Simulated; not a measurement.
## Rh: 5 runs along one coordinate

System: Rh (Pm-3m, 1 atom in the cell).
Method: DFT, PBEsol, plane waves (420 eV) with PAW, scalar-relativistic, no spin polarisation.

The 5 runs differ only in the geometry, by an even scaling of the cell at fixed fractional positions.

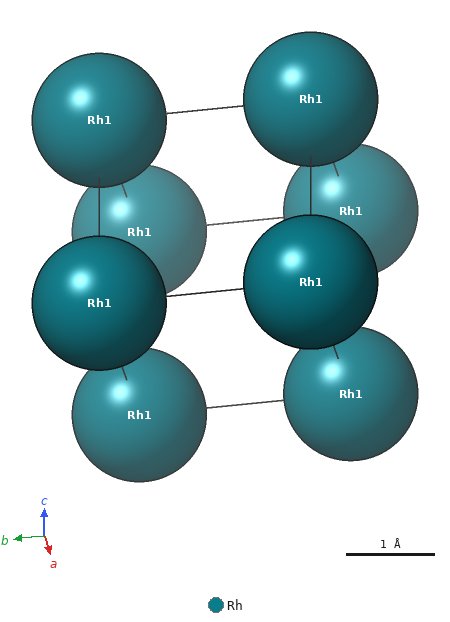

Figure 1. The structure of run 3 (spheres-only view of the cell of the calculation, seen at an oblique angle; atoms are numbered from 1 in the order of the input).

## Input of run 3
```yaml
crystal:
  lattice:
    - [2.4669991336, 0.0, 0.0]
    - [0.0, 2.4669991336, 0.0]
    - [0.0, 0.0, 2.4669991336]
  atoms:
    - { symbol: Rh, position: [0.0, 0.0, 0.0] }
hamiltonian:
  xc: pbesol
  pseudopotentials:
    kind: paw
    paw:
      Rh: "pseudopotentials/Rh.paw"
basis:
  ecutwfc: 420
  fft_grid_basis: typed
kpoints:
  mp_grid: { grid: [14, 14, 14], shift: [0, 0, 0] }
magnetization:
  spin_polarized: false
scf:
  occupations: { method: fermi_dirac, width: 0.1 }
  lower_state_search: "off"
output:
  stress: true
```

Command:
```bash
dft run input.yaml --threads 2 --pin off --max-ram 5120MiB --backend cpu --events-out ev --progress --plain --runs-dir out
```

Lattice vectors (Å) and fractional positions of run 3:
```
   2.466999    0.000000    0.000000
   0.000000    2.466999    0.000000
   0.000000    0.000000    2.466999
Rh  0.000000  0.000000  0.000000
```

Run 2 differs from it as follows:
```diff
-    - [2.4669991336, 0.0, 0.0]
-    - [0.0, 2.4669991336, 0.0]
-    - [0.0, 0.0, 2.4669991336]
+    - [2.432248038, 0.0, 0.0]
+    - [0.0, 2.432248038, 0.0]
+    - [0.0, 0.0, 2.432248038]
```

## Results, with one run withheld

```csv
run,volume per atom (Å³),"free energy per atom, from the lowest run given (meV)",pressure (GPa)
1,13.763,171.01,36.70
2,14.389,?,?
3,15.014,0.00,9.28
4,16.891,40.87,−13.51
5,17.517,102.84,−18.05
```

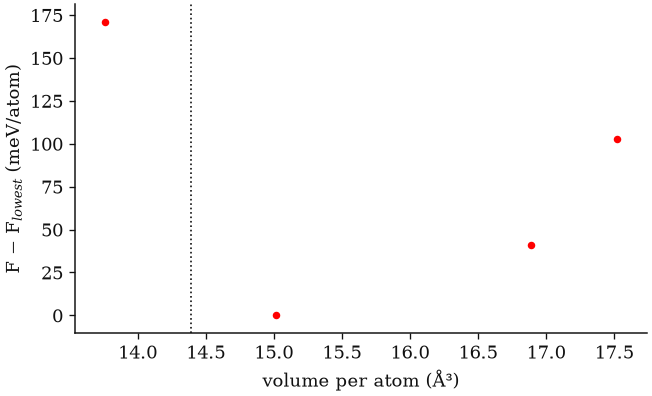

Figure 2. Free energy per atom of the runs given; the dotted line marks run 2.

Estimate the energy of run 2 from the others.

A quadratic polynomial in V^(−2/3) (the Birch–Murnaghan form), fitted to the 4 runs given, misses them by at most 1.73 meV per atom. With x = V^(−2/3) − 0.15965 Å⁻², it reads F = −17.885 − 250.8 x + 9.1756e+05 x² (meV per atom). At run 2 it gives 60.60 meV per atom, and the run itself gives 58.86. The slope of the fit gives a pressure −dF/dV of 21.30 GPa there, and the run prints 21.35 GPa. The two needn't agree exactly: the fit is approximate, and the printed stress carries an error of its own. The fit has its minimum at 15.656 Å³ per atom, where V d²F/dV² gives 213 GPa: the bulk modulus at this level, since symmetry fixes the shape and the positions.

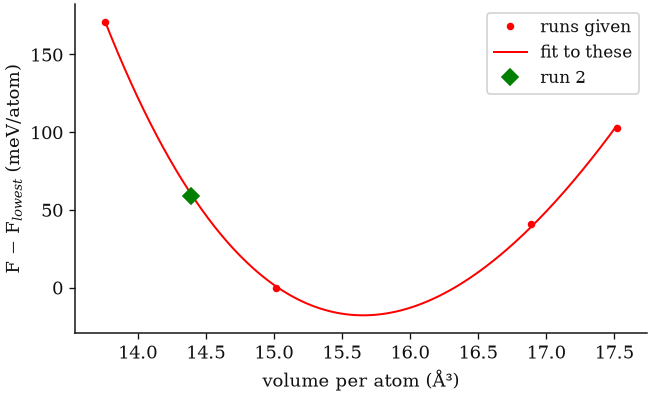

Figure 3. The fit and the withheld run.

## Output, shortened to warnings, some set-up lines, iterations and results (run 2)
```
Warning: [file] the record states the generating functional pbe (its physics header spells it `PBE`), which answers neither for hamiltonian.xc's functional nor for the pbesol family's — results may be inconsistent (PPs are generated against a specific XC)
Basis set: ecut = 420 eV, 257 PW (Γ)
Symmetry: 48 space group operations
k-points: 120 of 2744
Initial density: superposition of atomic densities (neutral atoms: chi_scale 0, normalization atom), corrected by the library's trained network
[...]
SCF iter   1: F=—  HF=-6337.814091 eV  |F-HF|=—  |Δ(HF+E_count)|=         —  Δρ=8.30e-3  dr2=6.18e-3  ethr=1.77e-3  ⟨swp⟩=4.8  Hψ=8515  notcnv=0
SCF iter   2: F=—  HF=-6337.812431 eV  |F-HF|=—  |Δ(HF+E_count)|=   1.66e-3  Δρ=2.94e-3  dr2=5.46e-4  ethr=3.64e-5  ⟨swp⟩=1.9  Hψ=2945  notcnv=0
SCF iter   3: F=—  HF=-6337.812459 eV  |F-HF|=—  |Δ(HF+E_count)|=   2.84e-5  Δρ=7.72e-4  dr2=2.94e-5  ethr=3.21e-6  ⟨swp⟩=2.2  Hψ=2168  notcnv=0
SCF iter   4: F=—  HF=-6337.812493 eV  |F-HF|=—  |Δ(HF+E_count)|=   3.43e-5  Δρ=1.27e-4  dr2=6.20e-7  ethr=1.73e-7  ⟨swp⟩=2.4  Hψ=2627  notcnv=0
SCF iter   5: F=-6337.812494 eV  HF=-6337.812494 eV  |F-HF|=5.35e-9  |Δ(HF+E_count)|=   5.64e-7  Δρ=1.20e-5  dr2=1.19e-8  ethr=3.65e-9  ⟨swp⟩=2.0  Hψ=2454  notcnv=0
SCF iter   6: F=-6337.812494 eV  HF=-6337.812494 eV  |F-HF|=2.09e-10  |Δ(HF+E_count)|=   1.09e-9  Δρ=1.65e-6  dr2=3.28e-10  ethr=6.97e-11  ⟨swp⟩=2.0  Hψ=4596  notcnv=0
SCF 1 converged in 6 iterations: F = -6337.812494 eV  dr2 = 3.28e-10
SCF converged after 6 iterations
Free energy (F): -6337.812494 eV
Harris-Foulkes:  -6337.812494 eV  (|F-HF|=2.09e-10)
Internal energy: -6337.767175 eV  (E = F + TS)
E sigma→0 (E₀):  -6337.789835 eV
Entropy (-TS):   -0.045318 eV (-45.318 meV/atom)
Fermi energy:    21.123040 eV
--- Per-component energies (eV) ---
  E_band       = -106.094408
  E_kinetic    = 576.624424
  E_local      = -1711.668698  (includes V_loc(G=0)·N_el)
  E_nonlocal   = 359.666444
  E_hartree    = 610.717918
  E_xc         = -220.828732
  E_vxc        = -278.272655  (∫ρ·V_xc dr)
  E_paw        = -3525.293553  (= ΣΔE_a)
  E_vpaw       = -273.881468  (= ΣTr[D̂ρ^β])
  E_aug_tail   = 0.000825  (compensation charges beyond the density's cutoff)
  E_ewald      = -2427.262003
  E_core_change = 0.276200  (= ΣΔE_core)
  E_smearing   = -0.045318  (= −TS)
  E_closure    = 0.000000  (closes the sum)
  Σ components = -6337.812494   (vs F -6337.812494, Δ=0.00e0)
--- Stress (GPa, compression-positive) ---
       21.352648      -0.000000       0.000000
       -0.000000      21.352648       0.000000
        0.000000      -0.000000      21.352648
  P = ⅓ Tr σ = 21.3526 GPa (213.526 kbar)
```

The program warns: the PAW datasets were made with another functional.

Cost: 5 timed runs behind this (PBEsol equation of state) took 0.7 to 1.2 s of wall time each (median 0.76 s), on 2 threads of Arm Neoverse V2. The hosts were shared with other jobs. The program was a development build.
